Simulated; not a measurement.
# CuF: what the fields show

Input file:

```
crystal:
  lattice:
    - [0.0245365466, 2.4144599133, 2.4144599133]
    - [2.4144599133, 0.0245365466, 2.4144599133]
    - [2.4144599133, 2.4144599133, 0.0245365466]
  atoms:
    - { symbol: Cu, position: [0.0079545701, 0.0079545701, 0.0079545701] }
    - { symbol: F, position: [0.2420454299, 0.2420454299, 0.2420454299] }
kpoints:
  mp_grid: { grid: [10, 10, 10] }
  band_path:
    path:
      - [0.0, 0.0, 0.0]
      - [-0.5, -0.5, 0.0]
      - [-0.375, -0.375, 0.25]
      - [-0.375, 0.0, 0.375]
      - [0.0, 0.0, 0.5]
      - [-0.5, -0.25, 0.25]
      - [-0.15, -0.15, 0.0]
    npoints: 1
hamiltonian:
  xc: pbe
scf:
  occupations: { method: fermi_dirac, width: 0.02 }
  n_extra_bands: 4
output:
  forces: true
  stress: true
  eigenvalues: true
  write_density: true
  write_potential: true
  elf: true
  volumetric_format: npy
```

Launched as:

```sh
dft run input.yaml --threads 4 --pin off --max-ram 3686MiB --backend cpu --events-out ev --progress --plain --runs-dir out
```

Below, planes, directions and counts refer to the conventional cell (a = 3.38 Å, b = 3.38 Å, c = 8.41 Å, α = 90.00°, β = 90.00°, γ = 120.00°).

Space group R3m; started from the zincblende prototype, which need not be the ambient phase; changed on purpose from its base cell (shear 111 strain +1.5%); computed pressure about 3 GPa in this cell; computed without spin polarisation.

The calculation used DFT, PBE, plane waves, PAW.

The density is the valence pseudo-density of a PAW calculation; it isn't the true density close to the nuclei.

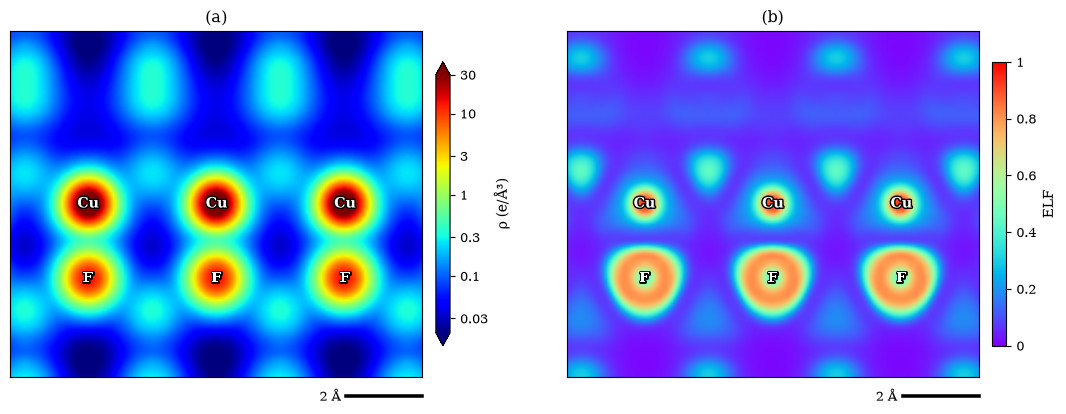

Figure 1. (a) valence pseudo-density; (b) electron localisation function on the (100) plane of the conventional cell.

### Describe what can be read from this map.

The plane passes through Cu and F nuclei. Cu–F (1.97 Å): the density is about 0.52 e/Å³ at the midpoint; the ELF peaks at about 0.80 in the valence shell of F, 0.6 Å from its nucleus, and is about 0.10 at the midpoint; no localised pair shows between them. Between the atoms the lowest density in this plane is 0.02 e/Å³. The features right at Cu lie inside the PAW spheres, where the map follows smoothed inner orbitals and isn't to be read closely.

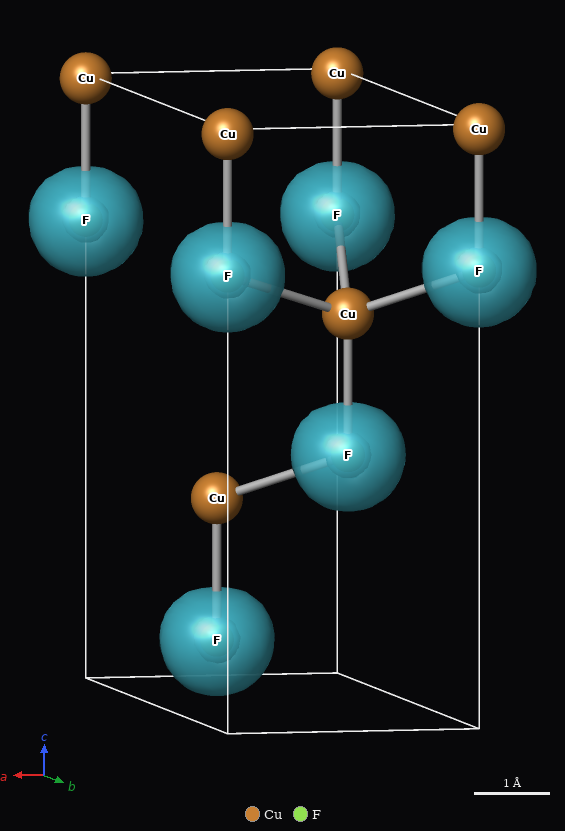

Figure 2. Isosurface of the electron localisation function at 0.7 (cyan), seen at an oblique angle. Core shells and regions of very low density are left out. Sticks mark near contacts.

### Where are the electrons localised?

The surface consists of three regions wrapped around F (the valence shell of each), counted in one cell of 6 atoms. Any copies at cell faces, edges or corners count once. Along the contacts the grid gives the following. Cu–F (2.12 Å): the ELF peaks at about 0.80 in the valence shell of F, 0.6 Å from its nucleus, and drops to about 0.05 between the two atoms; no localised pair shows between them.

The PBE single point behind this (2 atoms in its input) took 1.2 s of wall time on 4 threads (processor not recorded). The program was a development build.
